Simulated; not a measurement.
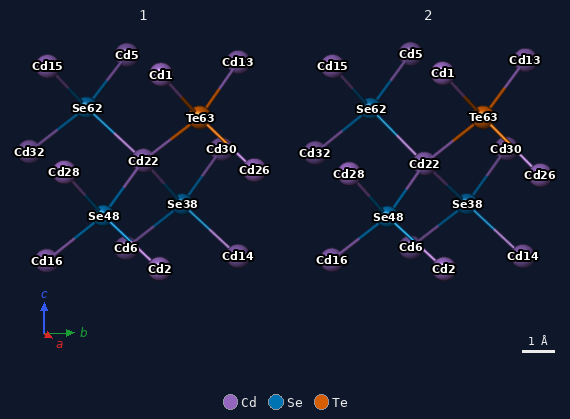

Two geometries of solid Cd$_{32}$Se$_{30}$Te$_{2}$ (a generated structure, set up in P1), drawn at one scale. One is the start of a relaxation, the other its converged end. A ball-and-stick model of the atoms within 5.0 Å of the atom that moves most (axes of the cell of the calculation (origin shifted)), seen slightly off an axis.

Computed with DFT, PBEsol, PAW, plane waves. Set-up: plane-wave cutoff 420 eV; k-point mesh 1 × 1 × 1; mesh shifted by (0.25, 0.25, 0.25); no spin polarisation; cell relaxed at fixed shape; force threshold 0.03 eV/Å; at most 80 steps.

Question: Which of the two is the end point?

Answer: Structure 2 is the relaxed one. Over 4 geometry steps the energy falls by 0.775 eV per cell of the calculation. The largest force component goes from 1.2 to 0.014 eV/Å. The pressure goes from 0.25 to 0.00 GPa. The atom that moves furthest relative to the cell is Cd22 (0.20 Å along [−1 −1 −1]). By element the largest moves are Cd 0.20 Å, Se 0.10 Å, Te 0.05 Å. The volume changes by +0.1 %, with a = b = c 12.209 → 12.214 Å (0.0 %). Some distances before and after: Cd22–Te63 2.610 → 2.767 Å, Cd1–Te63 2.637 → 2.779 Å, Cd13–Te63 2.668 → 2.780 Å, Cd28–Se48 2.705 → 2.645 Å. Among the angles between lasting bonds that change: Cd16–Se48–Cd22 111.6° → 106.5°, Se38–Cd22–Se48 107.5° → 111.7°, Se48–Cd22–Te63 111.3° → 107.2°. The space group (tolerance 0.01 Å) goes from P1 (No. 1) to Cmm2 (No. 35).

The run behind this (64 atoms in its input) took 7.2 s (wall time) on one NVIDIA GB200 GPU, with 8 threads of Arm Neoverse V2. Command: `dft run in.yaml --threads 8 --pin off --max-ram 118750MiB --runs-dir r --events-out ev --progress --plain --backend cuda --devices 0, --max-vram 170GiB`. The host was shared with other jobs. The program was a development build.
